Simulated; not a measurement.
A series of calculations on RbLuSe$_{2}$

Part 1: Relaxation

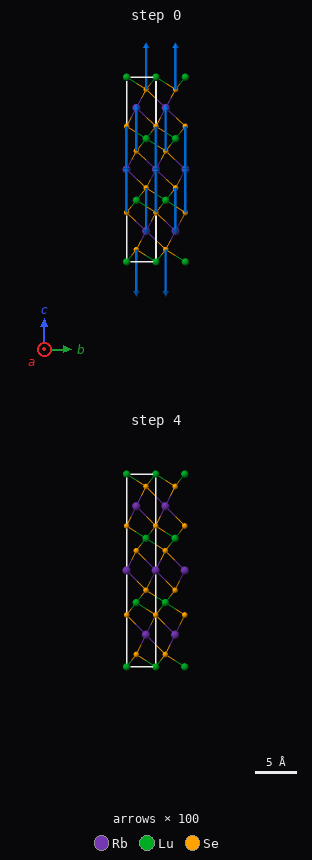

The structure of solid RbLuSe₂ (built on the NaFeO2 type) before (top) and after (bottom) a relaxation, at one scale. The blue arrows give the displacements (the part carried along by the change of the cell is left out), magnified 100 times.

The picture is a ball-and-stick view of the conventional cell (3 times the calculation's cell), repeated 1 × 2 × 1 with one cell outlined, seen along the a axis. Lengths and directions refer to the drawn axes.

Computed with DFT PBE, scalar-relativistic, plane waves, PAW. Set-up: plane-wave cutoff 420 eV; k-point mesh 10 × 10 × 10; occupations gaussian; smearing width 0.05 eV; no spin polarisation; cell and atoms relaxed; force threshold 0.01 eV/Å; at most 60 steps.

Question: Summarise the run.

Answer: The energy falls by 51.4 meV per cell of the calculation in 3 accepted moves (4 points after the start). Largest force component: 0.3 eV/Å at the start, 0.0019 eV/Å at the end. The pressure goes from 0.43 to 0.01 GPa. The SCF was repeated once at an unchanged geometry on a basis and grid sized afresh for the cell, which shifted the energy by 0.3 meV per cell of the calculation at most. The largest moves relative to the cell, 0.059 Å, are those of Se atoms. Lu and Rb stay in place. The drawn cell changes as follows: a = b 4.211 → 4.169 Å (−1.0 %), c 22.932 → 23.929 Å (+4.3 %); the volume changes by +2.3 %. Among the contacts that change: Rb–Se 3.343 → 3.436 Å, Lu–Se 2.872 → 2.855 Å. Bond angles that change, for instance: Se–Rb–Se 78.1° → 74.7°, Se–Rb–Se 101.9° → 105.3°, Rb–Se–Rb 78.1° → 74.7°. The space group stays R-3m (No. 166).

Part 2: A change

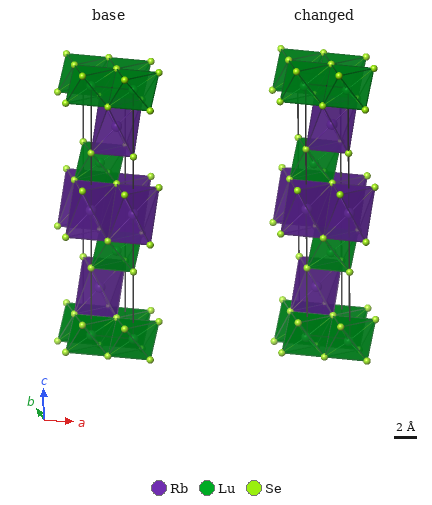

Left: crystalline RbLuSe₂ (built on the NaFeO2 type). Right: the same structure after one change, at the same scale. The picture is a polyhedral view of the conventional cell (3 times the calculation's cell), seen slightly off an axis. Lengths and directions refer to the drawn axes.

The calculation used DFT PBE, scalar-relativistic, plane waves, PAW. Set-up: plane-wave cutoff 420 eV; k-point mesh 10 × 10 × 10; occupations gaussian; smearing width 0.05 eV; no spin polarisation.

Question: What distinguishes the right structure from the left one?

Answer: The cell is strained by +1.8 % in a general direction near [1 1 0], +1.1 % roughly along [0 3 1], −0.3 % roughly along [3 −3 1] (volume +2.6 %) and atoms are displaced by up to 0.23 Å (root mean square over those that move 0.17 Å) relative to the cell: Lu 0.22 Å along [−3 −2 −1], Rb 0.10 Å in a general direction near [3 −3 1]. No relaxation follows.

Question: How do the computed properties respond?

Answer: Among the bonded contacts that change: Lu–Se 2.855 → 2.685 to 3.204 Å, Rb–Se 3.436 → 3.251 to 3.492 Å. The space group (tolerance 0.01 Å) goes from R-3m (No. 166) to P1 (No. 1). Energy change: +122 meV per atom. The pressure goes from 0.0 to −1.4 GPa. The principal stresses (compression positive) are 0.5 GPa in a general direction near [3 1 0], −1.7 GPa roughly along [1 3 0], −3.1 GPa along [2 1 −1]. The largest force is 2.3 eV/Å, on the Lu atom, along [2 1 1]. The forces mostly point back along the displacements (cosine −0.89).

Part 3: Distortion

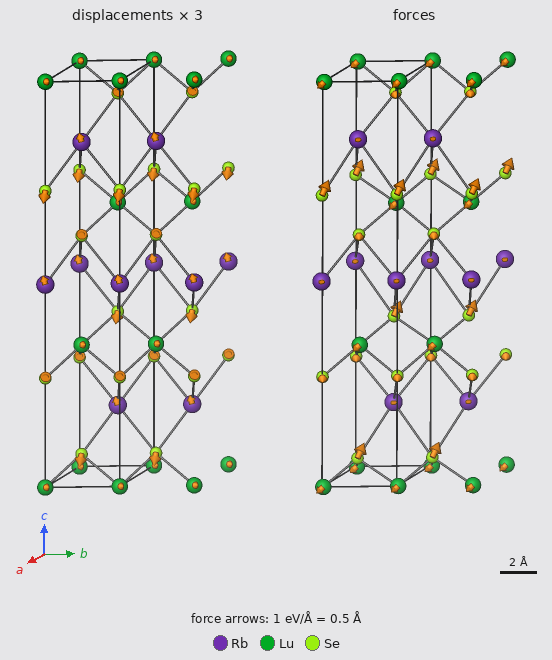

Left: crystalline RbLuSe₂ (built on the NaFeO2 type), with orange arrows for the displacements applied to it (without the part that the change of the cell carries along). Right: the displaced structure with the computed forces. Besides, the cell is strained by +1.5 % roughly along [1 2 0], −0.1 % along [0 2 −1], −1.5 % roughly along a (volume −0.1 %). A ball-and-stick model of the conventional cell (3 times the calculation's cell), repeated 1 × 2 × 1 with one cell outlined, seen slightly off an axis. Lengths and directions refer to the drawn axes.

The calculation used DFT PBE, scalar-relativistic, plane waves, PAW. Settings: plane-wave cutoff 420 eV; k-point mesh 10 × 10 × 10; occupations gaussian; smearing width 0.05 eV; no spin polarisation.

**Where do the forces point?**

Atoms are displaced by up to 0.27 Å (root mean square over those that move 0.20 Å) relative to the cell: Lu 0.11 Å roughly along [2 3 0], Rb 0.18 Å along [−1 −2 1]. No relaxation follows. Near-neighbour distances before and after: Rb–Se 3.436 → 3.199 to 3.794 Å, Lu–Se 2.855 → 2.587 to 3.114 Å. The space group (tolerance 0.01 Å) goes from R-3m (No. 166) to P1 (No. 1). The energy rises by 105 meV per atom. The pressure goes from 0.0 to 2.8 GPa. The principal stresses (compression positive) are 6.4 GPa roughly along [3 −2 −1], 2.2 GPa in a general direction near [1 3 0], −0.1 GPa in a general direction near [3 2 1]. The largest force is 2 eV/Å, on a Se atom. The forces mostly point back along the displacements (cosine −0.82).

Wall times with 4 atoms in the input: PBE cell relaxation, 45 s; PBE single point (2 runs), 56 to 57 s each. They ran on 2 threads of Intel Xeon 6975P-C (Granite Rapids). Launch command: `dft run input.yaml --threads 2 --pin off --max-ram 2662MiB --backend cpu --events-out ev --progress --plain --runs-dir out`. The times give a sense of scale, and aren't a controlled comparison. The hosts were shared, and the program was a development build.
